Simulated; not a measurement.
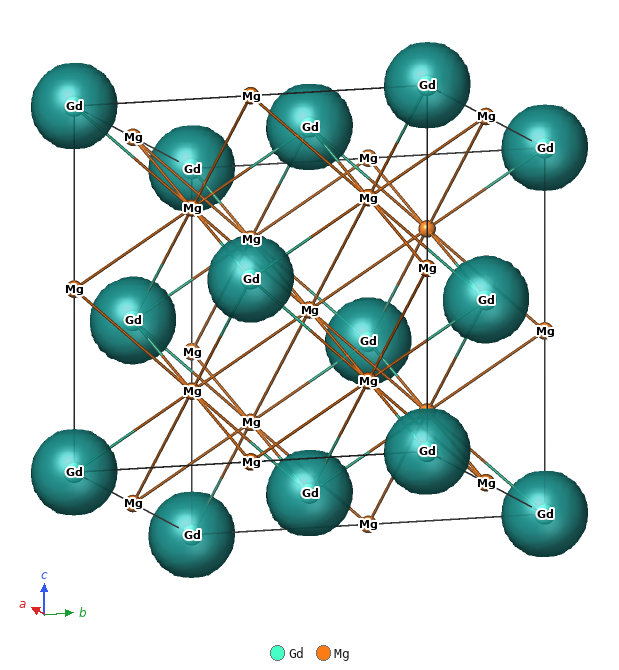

Figure. GdMg$_{3}$. Isosurface of the spin density at +0.3 e/Å³ (teal), seen at an oblique angle. Sticks mark near contacts.

Space group Fm-3m; a generated structure, not necessarily the stable one; built by placing these elements on a known structure type; spin-polarised.

The calculation used an electronic-structure code, DFT PBE, scalar-relativistic, plane waves, PAW.

Which atoms carry the moments, and with what signs?

The largest spin moments sit on Gd: +7.0 μB (×4) in one cell of 16 atoms: parallel main moments, as the calculation's own cell holds one site of this kind. The cell of the calculation (4 atoms) carries 7.2 μB of net spin moment.

Cost: the PBE cell relaxation behind this (4 atoms in its input) needed 6 s of wall time on 8 threads of Arm Neoverse V2, with a peak memory of 0.57 GiB. The host was shared, and the program was a development build.
